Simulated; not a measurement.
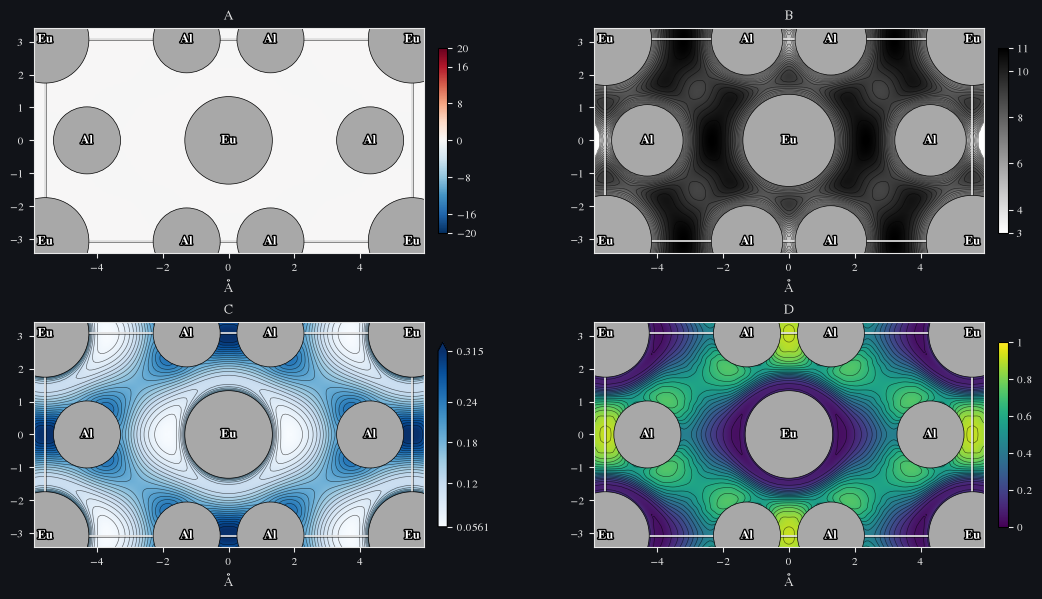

EuAl₄: 4 fields on the (110) plane of the conventional cell, with unlabelled colour scales. Grey discs cover the atomic cores.

Space group I4/mmm; a generated structure, not necessarily the stable one; no Hubbard U on the f states and no spin–orbit coupling; spin-polarised.

Level of theory: DFT r2SCAN, scalar-relativistic, plane waves, PAW.

The panels show electron localisation function, electrostatic potential energy of an electron, spin density and valence pseudo-density in some order. Assign them.

Panel A: spin density (confined to the magnetic sites and close to zero elsewhere). Panel B: electrostatic potential energy of an electron (low next to the atoms, rising into the space between them). Panel C: valence pseudo-density. Panel D: electron localisation function. From the grid: Al–Al (2.55 Å): ρ is about 0.32 e/Å³ halfway; the ELF peaks at about 0.90 between the atoms. Eu–Al (3.32 Å): ρ at the midpoint is about 0.11 e/Å³; the ELF peaks at about 0.55 in the valence shell of Al, 1.1 Å from its nucleus, and drops to about 0.10 between the two atoms (no localised pair shows between them).

Cost: the r2SCAN cell relaxation behind this (5 atoms in its input) took 3.8 min (wall time) on 4 threads of Arm Neoverse V2, with a peak memory of 1.7 GiB. Launch command: `dft run input.yaml --threads 4 --pin off --max-ram 8192MiB --backend cpu --events-out ev --progress --plain --runs-dir out`. The host was shared, and the program was a development build.
